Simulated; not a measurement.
## GaFeO3: geometry relaxation (part 3 of 3)

The same run, continued: GaFeO3 (10 atoms in the cell); DFT PBE, scalar-relativistic, plane waves, PAW, spin-polarised; cutoff 420 eV, 6×6×6 k-mesh, Gaussian smearing of 0.02 eV, collinear spins. The structure was made by a generator, so it may or may not be a known phase.

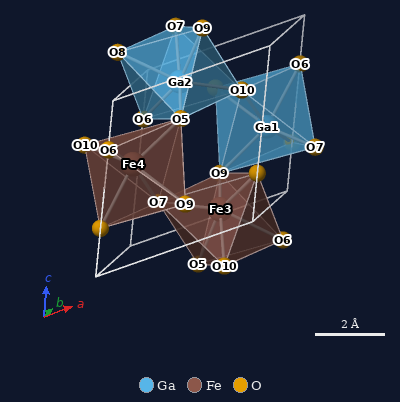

*The geometry at step 5 of the log (polyhedral view of the reduced cell, seen slightly off an axis; polyhedra are completed across the faces of the cell; atoms are numbered from 1 in the order of the input).*

## Output, continued
```
  k-point 2 ↑: bands = ["-79.7513", "-75.2879", "-45.7579", "-45.7444", "-45.7444", "-41.3992", "-41.3932", "-41.3932", "-8.8404", "-7.9797", "-7.6374", "-7.5568", "-7.5071", "-7.4914", "-3.5821", "-3.5402", "-3.4941", "-3.4699", "-3.4492", "-3.4422", "-3.3892", "-3.3391", "-3.0937", "-3.0626", "2.4607", "3.3788", "4.4044", "4.6260", "4.8875", "5.0689", "5.4413", "5.6623", "6.1545", "6.2976", "6.8497", "7.1591", "7.2902", "7.4303", "7.6157", "7.7161", "8.0509", "8.2963", "8.4445", "8.5197", "8.7171", "9.8761", "10.1869", "11.3783", "11.4554", "11.6307", "12.7642", "12.9523", "14.3775", "16.2488", "17.7515", "18.8041", "19.2510", "20.0890", "20.8223", "20.9953", "21.5542", "21.7634"]
  k-point 39 ↓: bands = ["-79.7513", "-75.2879", "-45.7579", "-45.7444", "-45.7444", "-41.3993", "-41.3932", "-41.3932", "-8.5399", "-8.4394", "-7.5806", "-7.5806", "-7.4727", "-7.4727", "-3.4856", "-3.4856", "-3.4823", "-3.4823", "-3.4729", "-3.4686", "-3.2547", "-3.2547", "-3.2430", "-3.2430", "3.4914", "3.5536", "4.6682", "4.6682", "5.0243", "5.0243", "5.2522", "5.6043", "5.8971", "5.8971", "6.6022", "6.6022", "6.9540", "7.0905", "7.8398", "7.8603", "7.8603", "8.1901", "8.1901", "8.5745", "8.5745", "10.2639", "10.2639", "11.2348", "11.6272", "11.6272", "12.8542", "12.8542", "15.2792", "15.3147", "18.3197", "18.3695", "20.7834", "20.7834", "20.8452", "20.8452", "21.0089", "21.8135"]
--- Relaxed structure (6 steps of the walk, 5 accepted, 2 SCFs on fresh bases) ---
  F+E_penalty+E_count = -19931.71689604 eV   max|allowed force component| = 2.365e-4 eV/Å   (the final SCF, on the basis selected at the relaxed cell)
  cell:  # Å, volume = 101.5190 Å³
    - [2.5342030240184057, 1.4631227981148556, 4.563244161123103]
    - [-2.5342030240184057, 1.4631227981148556, 4.563244161123103]
    - [-7.061123383589814e-21, -2.9262455961797147, 4.563244161139133]
  atoms:
    - { symbol: Ga, position: [0.14529327119007066, 0.14529327119007066, 0.14529327119007066] }
    - { symbol: Ga, position: [0.6452932699146521, 0.6452932699146521, 0.6452932699146522] }
    - { symbol: Fe, position: [0.3564812290033217, 0.3564812290033217, 0.3564812290033217] }
    - { symbol: Fe, position: [0.856481155053271, 0.856481155053271, 0.8564811550532708] }
    - { symbol: O, position: [0.9445929139948318, 0.2511348385009412, 0.5524976401624275] }
    - { symbol: O, position: [0.25113483850094126, 0.5524976401624275, 0.9445929139948319] }
    - { symbol: O, position: [0.4445928436209577, 0.052497787005879315, 0.7511350518536467] }
    - { symbol: O, position: [0.7511350518536468, 0.44459284362095775, 0.05249778700587937] }
    - { symbol: O, position: [0.05249778700587926, 0.7511350518536468, 0.4445928436209578] }
    - { symbol: O, position: [0.5524976401624275, 0.9445929139948318, 0.25113483850094137] }
--- Löwdin populations: 10 sites ---
  site symbol       q [e]    m [muB]
     0     Ga     12.1240    -0.0066
     1     Ga     12.1240     0.0066
     2     Fe     14.5054    -3.7050
     3     Fe     14.5054     3.7050
     4      O      6.7275     0.0880
     5      O      6.7275     0.0880
     6      O      6.7275    -0.0880
     7      O      6.7275    -0.0880
     8      O      6.7275    -0.0880
     9      O      6.7275     0.0880
  spilling = 0.004003 (of n_electrons = 94.000000)
```

## File populations.tsv
```
# site	symbol	l	j	q_up	q_dn
# orbitals = lowdin
# n_electrons = 94.000000
# spilling = 0.004003
0	Ga	0_4S	-	0.391883	0.393413
0	Ga	1_4P	-	0.671285	0.675498
0	Ga	2_3D	-	4.995526	4.996347
1	Ga	0_4S	-	0.393414	0.391883
1	Ga	1_4P	-	0.675498	0.671285
1	Ga	2_3D	-	4.996347	4.995526
2	Fe	0_3S	-	0.990270	0.989528
2	Fe	0_4S	-	0.199675	0.214307
2	Fe	1_3P	-	2.997123	2.997206
2	Fe	2_3D	-	1.213136	4.904193
3	Fe	0_3S	-	0.989528	0.990270
3	Fe	0_4S	-	0.214307	0.199675
3	Fe	1_3P	-	2.997206	2.997123
3	Fe	2_3D	-	4.904193	1.213137
4	O	0_2S	-	0.875168	0.869766
4	O	1_2P	-	2.532552	2.449999
5	O	0_2S	-	0.875168	0.869766
5	O	1_2P	-	2.532552	2.449999
6	O	0_2S	-	0.869766	0.875168
6	O	1_2P	-	2.449999	2.532552
7	O	0_2S	-	0.869766	0.875168
7	O	1_2P	-	2.449999	2.532552
8	O	0_2S	-	0.869766	0.875168
8	O	1_2P	-	2.449999	2.532552
9	O	0_2S	-	0.875168	0.869766
9	O	1_2P	-	2.532552	2.449999
```

## Trajectory as extended XYZ (Å, eV, eV/Å), 8 frames, from step=1 to step=8
```
10
Lattice="2.5342 1.4631 4.5636 -2.5342 1.4631 4.5636 0.0000 -2.9262 4.5636" Properties=species:S:1:pos:R:3:forces:R:3 step=1 energy=-19931.71694 pressure_GPa=-0.01
Ga    0.0000    0.0000    1.9887    0.0000   0.0000   0.0048
Ga    0.0000    0.0000    8.8340    0.0000   0.0000   0.0048
Fe    0.0000    0.0000    4.8804    0.0000   0.0000  -0.0006
Fe    0.0000    0.0000   11.7257    0.0000   0.0000  -0.0006
O     1.7574    0.1326    7.9783    0.0005   0.0025  -0.0014
O    -0.7639   -1.5883    7.9783    0.0019  -0.0017  -0.0014
O     0.9935   -1.4705    5.6965    0.0024  -0.0008  -0.0014
O     0.7768    1.5957    5.6965   -0.0005   0.0024  -0.0014
O    -1.7703   -0.1251    5.6965   -0.0019  -0.0017  -0.0014
O    -0.9935    1.4557    7.9783   -0.0024  -0.0008  -0.0014
10
Lattice="2.5341 1.4631 4.5638 -2.5341 1.4631 4.5638 0.0000 -2.9261 4.5638" Properties=species:S:1:pos:R:3:forces:R:3 step=2 energy=-19931.71696 pressure_GPa=-0.00
Ga    0.0000    0.0000    1.9889    0.0000   0.0000   0.0043
Ga    0.0000    0.0000    8.8346    0.0000   0.0000   0.0043
Fe    0.0000    0.0000    4.8807    0.0000   0.0000  -0.0007
Fe    0.0000    0.0000   11.7264    0.0000   0.0000  -0.0007
O     1.7574    0.1326    7.9788    0.0004   0.0011  -0.0012
O    -0.7638   -1.5882    7.9788    0.0008  -0.0009  -0.0012
O     0.9936   -1.4705    5.6969    0.0012  -0.0002  -0.0012
O     0.7767    1.5957    5.6969   -0.0004   0.0011  -0.0012
O    -1.7703   -0.1252    5.6969   -0.0008  -0.0009  -0.0012
O    -0.9936    1.4556    7.9788   -0.0012  -0.0002  -0.0012
10
Lattice="2.5341 1.4630 4.5637 -2.5341 1.4630 4.5637 0.0000 -2.9261 4.5637" Properties=species:S:1:pos:R:3:forces:R:3 step=3 energy=-19931.71698 pressure_GPa=0.00
Ga    0.0000    0.0000    1.9891    0.0000   0.0000   0.0020
Ga    0.0000    0.0000    8.8347    0.0000   0.0000   0.0020
Fe    0.0000    0.0000    4.8806    0.0000   0.0000   0.0000
Fe    0.0000    0.0000   11.7262    0.0000   0.0000   0.0000
O     1.7573    0.1327    7.9785   -0.0001  -0.0001  -0.0007
O    -0.7637   -1.5883    7.9785   -0.0001   0.0001  -0.0007
O     0.9936   -1.4706    5.6967   -0.0001   0.0000  -0.0007
O     0.7767    1.5958    5.6967    0.0001  -0.0001  -0.0007
O    -1.7704   -0.1252    5.6967    0.0001   0.0001  -0.0007
O    -0.9936    1.4555    7.9785    0.0001   0.0000  -0.0007
10
Lattice="2.5341 1.4631 4.5636 -2.5341 1.4631 4.5636 0.0000 -2.9261 4.5636" Properties=species:S:1:pos:R:3:forces:R:3 step=4 energy=-19931.71698 pressure_GPa=0.00 accepted=F
Ga    0.0000    0.0000    1.9891    0.0000   0.0000   0.0017
Ga    0.0000    0.0000    8.8345    0.0000   0.0000   0.0016
Fe    0.0000    0.0000    4.8808    0.0000   0.0000  -0.0029
Fe    0.0000    0.0000   11.7262    0.0000   0.0000  -0.0028
O     1.7573    0.1328    7.9782    0.0005   0.0001   0.0005
O    -0.7637   -1.5882    7.9782   -0.0001  -0.0005   0.0005
O     0.9936   -1.4707    5.6964    0.0005   0.0003   0.0003
O     0.7768    1.5958    5.6964   -0.0005   0.0002   0.0003
O    -1.7705   -0.1252    5.6964    0.0001  -0.0006   0.0003
O    -0.9936    1.4555    7.9782   -0.0003   0.0004   0.0005
10
Lattice="2.5341 1.4631 4.5637 -2.5341 1.4631 4.5637 0.0000 -2.9261 4.5637" Properties=species:S:1:pos:R:3:forces:R:3 step=5 energy=-19931.71697 pressure_GPa=-0.00
Ga    0.0000    0.0000    1.9892    0.0000   0.0000   0.0006
Ga    0.0000    0.0000    8.8348    0.0000   0.0000   0.0006
Fe    0.0000    0.0000    4.8806    0.0000   0.0000   0.0000
Fe    0.0000    0.0000   11.7262    0.0000   0.0000   0.0000
O     1.7573    0.1327    7.9785   -0.0002  -0.0002  -0.0002
O    -0.7637   -1.5883    7.9785    0.0000   0.0003  -0.0002
O     0.9936   -1.4706    5.6966   -0.0003  -0.0001  -0.0002
O     0.7768    1.5958    5.6966    0.0002  -0.0002  -0.0002
O    -1.7704   -0.1252    5.6966    0.0000   0.0003  -0.0002
O    -0.9936    1.4555    7.9785    0.0002  -0.0001  -0.0002
10
Lattice="2.5341 1.4631 4.5637 -2.5341 1.4631 4.5637 0.0000 -2.9261 4.5637" Properties=species:S:1:pos:R:3:forces:R:3 step=6 energy=-19931.71695 pressure_GPa=-0.00
Ga    0.0000    0.0000    1.9892    0.0000   0.0000   0.0006
Ga    0.0000    0.0000    8.8348    0.0000   0.0000   0.0006
Fe    0.0000    0.0000    4.8806    0.0000   0.0000   0.0000
Fe    0.0000    0.0000   11.7262    0.0000   0.0000   0.0000
O     1.7573    0.1327    7.9785   -0.0002  -0.0002  -0.0002
O    -0.7637   -1.5883    7.9785    0.0000   0.0003  -0.0002
O     0.9936   -1.4706    5.6966   -0.0003  -0.0001  -0.0002
O     0.7768    1.5958    5.6966    0.0002  -0.0002  -0.0002
O    -1.7704   -0.1252    5.6966    0.0000   0.0003  -0.0002
O    -0.9936    1.4555    7.9785    0.0002  -0.0001  -0.0002
10
Lattice="2.5342 1.4631 4.5632 -2.5342 1.4631 4.5632 0.0000 -2.9262 4.5632" Properties=species:S:1:pos:R:3:forces:R:3 step=7 energy=-19931.71697 pressure_GPa=-0.00
Ga    0.0000    0.0000    1.9890    0.0000   0.0000   0.0000
Ga    0.0000    0.0000    8.8339    0.0000   0.0000   0.0000
Fe    0.0000    0.0000    4.8801    0.0000   0.0000   0.0001
Fe    0.0000    0.0000   11.7250    0.0000   0.0000   0.0001
O     1.7574    0.1328    7.9776    0.0002   0.0000   0.0000
O    -0.7637   -1.5883    7.9776   -0.0001  -0.0002   0.0000
O     0.9936   -1.4707    5.6960    0.0001   0.0002  -0.0001
O     0.7768    1.5959    5.6960   -0.0002   0.0000  -0.0001
O    -1.7705   -0.1252    5.6960    0.0001  -0.0002  -0.0001
O    -0.9936    1.4555    7.9776   -0.0001   0.0002   0.0000
10
Lattice="2.5342 1.4631 4.5632 -2.5342 1.4631 4.5632 0.0000 -2.9262 4.5632" Properties=species:S:1:pos:R:3:forces:R:3 step=8 energy=-19931.71690 pressure_GPa=-0.00
Ga    0.0000    0.0000    1.9890    0.0000   0.0000   0.0000
Ga    0.0000    0.0000    8.8339    0.0000   0.0000   0.0000
Fe    0.0000    0.0000    4.8801    0.0000   0.0000   0.0002
Fe    0.0000    0.0000   11.7250    0.0000   0.0000   0.0002
O     1.7574    0.1328    7.9776    0.0002   0.0000   0.0000
O    -0.7637   -1.5883    7.9776   -0.0001  -0.0002   0.0000
O     0.9936   -1.4707    5.6960    0.0001   0.0002  -0.0001
O     0.7768    1.5959    5.6960   -0.0002   0.0000  -0.0001
O    -1.7705   -0.1252    5.6960    0.0002  -0.0002  -0.0001
O    -0.9936    1.4555    7.9776   -0.0001   0.0002   0.0000
```

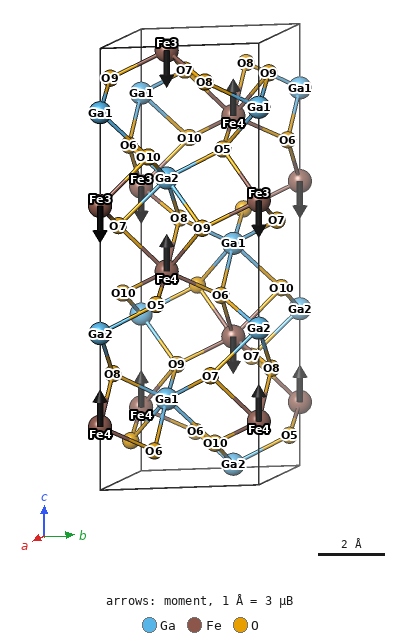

*Magnetic moments of the sites as black arrows (ball-and-stick view of the cell 3 times as large as that of the calculation, set on its symmetry axes, seen slightly off an axis; atoms are numbered from 1 in the order of the input); small moments hardly show. The run is collinear, so the axis drawn is arbitrary.*

Site moments: Fe3 (−3.50 μB); Fe4 (3.50 μB); O5, O6, O10 (0.06 μB); O7, O8, O9 (−0.06 μB). They are counted near the atoms and needn't add up to the moment of the cell.

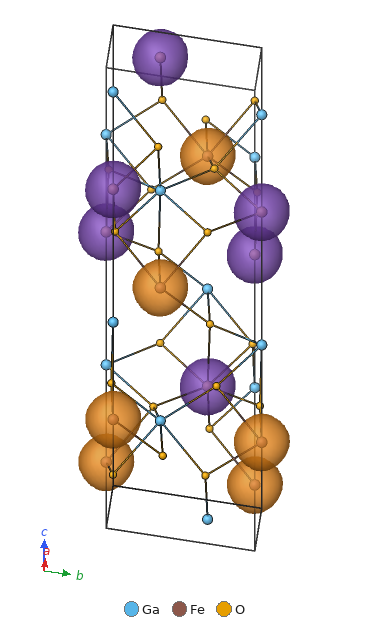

*Isosurfaces of the magnetisation density (up minus down) at +0.3 (orange) and −0.3 e/Å³ (purple), seen at an oblique angle. Sticks mark near contacts. The outline is the cell set on symmetry axes of the magnetic structure.*

The cell of the calculation (10 atoms) carries 0.0 μB net. In a PAW calculation such maps are meaningful between the atoms, not at the nuclei.

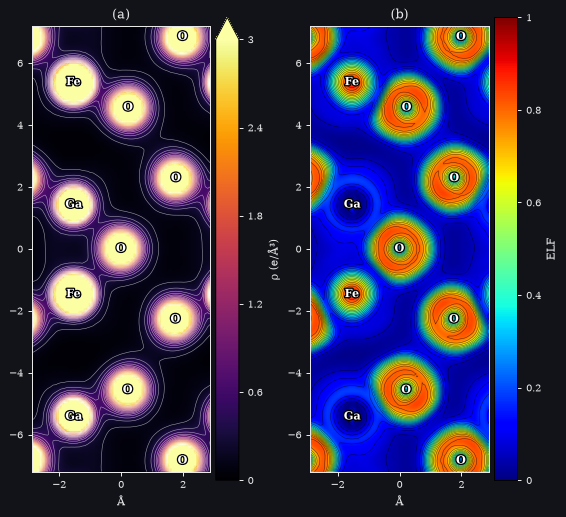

*(a) valence pseudo-density; (b) ELF on the (010) plane of the conventional cell of the magnetic structure.*

Fe–O (1.95 Å): ρ is about 0.68 e/Å³ halfway; the ELF is about 0.20 at the midpoint. Ga–O (1.96 Å): ρ is about 0.64 e/Å³ halfway; the ELF is about 0.35 at the midpoint. Ga–O (2.10 Å): the density is about 0.47 e/Å³ at the midpoint; the ELF is about 0.25 at the midpoint. Fe–O (2.13 Å): ρ is about 0.46 e/Å³ halfway; the ELF is about 0.20 at the midpoint. Away from the nuclei the density in this plane falls to 0.03 e/Å³ at its lowest. The strong features right at Fe lie inside the PAW spheres (semicore, d or f shells) and say nothing about bonding.

This output came from the following input.

## Input file
```yaml
crystal:
  lattice:
    - [2.5342041562, 1.4631234518, 4.5635549755]
    - [-2.5342041562, 1.4631234518, 4.5635549755]
    - [0.0, -2.9262469035, 4.5635549755]
  atoms:
    - { symbol: Ga, position: [0.1452560379, 0.1452560379, 0.1452560379] }
    - { symbol: Ga, position: [0.6452560388, 0.6452560388, 0.6452560388] }
    - { symbol: Fe, position: [0.3564750379, 0.3564750379, 0.3564750379], spin: -3.85 }
    - { symbol: Fe, position: [0.8564750471, 0.8564750471, 0.8564750471], spin: 3.85 }
    - { symbol: O, position: [0.9446015693, 0.251109961, 0.5525573932] }
    - { symbol: O, position: [0.251109961, 0.5525573932, 0.9446015693] }
    - { symbol: O, position: [0.4446015624, 0.052557429, 0.7511099237] }
    - { symbol: O, position: [0.7511099237, 0.4446015624, 0.052557429] }
    - { symbol: O, position: [0.052557429, 0.7511099237, 0.4446015624] }
    - { symbol: O, position: [0.5525573932, 0.9446015693, 0.251109961] }
basis:
  ecutwfc: 420
kpoints:
  mp_grid: { grid: [6, 6, 6] }
hamiltonian:
  xc: pbe
scf:
  occupations: { method: gaussian, width: 0.02 }
output:
  forces: true
  stress: true
  eigenvalues: true
  populations: true
  write_density: true
  write_potential: true
  elf: true
  volumetric_format: npy
magnetization:
  spin_polarized: true
relax:
  adjacent_minimum: "off"
  f_tol: 0.001
  max_steps: 60
  cell: { stress_tol: 0.01 }
```

Run as:
```bash
dft run input.yaml --threads 4 --pin off --max-ram 8192MiB --backend cpu --events-out ev --progress --plain --runs-dir out
```

## Results in brief

| quantity | value |
| --- | --- |
| outcome | converged |
| space group (tolerance 0.01 Å) | R3c (161) |
| electrons treated | 94 |
| free energy | −19931.7169 eV |
| Fermi energy | 10.831 eV |
| gap on the k-point mesh | 0.81 eV |
| net moment of the cell | 0.00 μB |
| integrated absolute moment | 8.22 μB |
| pressure | 0.00 GPa |
| final volume | 101.52 Å³ |
| largest force (length of the vector) at the end | under 0.001 eV/Å |
| final cell | a = 5.421 Å, b = 5.421 Å, c = 5.421 Å, α = 55.74°, β = 55.74°, γ = 55.74° |
| hardware | 4 threads of Intel Xeon @ 2.50GHz (Skylake/Cascade Lake), 189 GiB of memory available, shared host |
| wall time | 4.1 min (CPU time 15 min) |
| peak memory | 0.8 GiB |

## Remarks

Semilocal DFT without U tends to delocalise the d electrons of such compounds and to underestimate the gap.
